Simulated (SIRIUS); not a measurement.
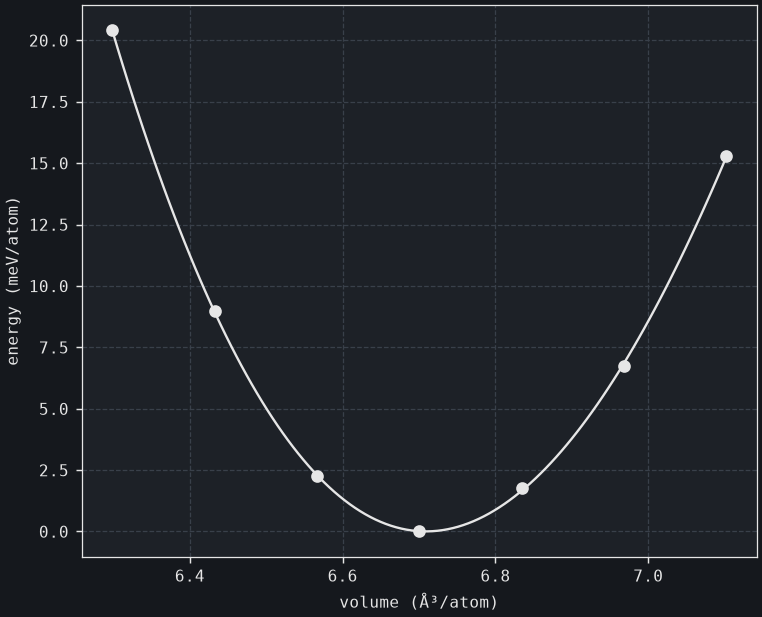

The figure shows the energy against volume for B, space group Pm-3m (No. 221).

Cell as given: a = 1.885 Å, b = 1.885 Å, c = 1.885 Å, α = 90.00°, β = 90.00°, γ = 90.00°; 1 atom.

Computed with SIRIUS 7.12.0: all-electron LAPW DFT, no spin polarisation; energies at scaled volumes of the given cell, shape and fractions fixed, counted from the fit's minimum, third-order Birch-Murnaghan fit. Level: PBE.

k mesh 14×14×14; occupations Fermi–Dirac; smearing width 0.05 eV; potentials all electron FP LAPW; program settings basis apw+lo standard, gk cutoff 3.8 1/bohr, pw cutoff 20 1/bohr.

**Give the fitted equation-of-state parameters.**

A third-order Birch–Murnaghan fit gives V0 = 6.71 Å³/atom, B0 = 234 GPa and B′ = 4.1.

Cost: the PBE equation of state behind this took 76 s of wall time on one thread of Arm Neoverse V1. The host was shared with other jobs.
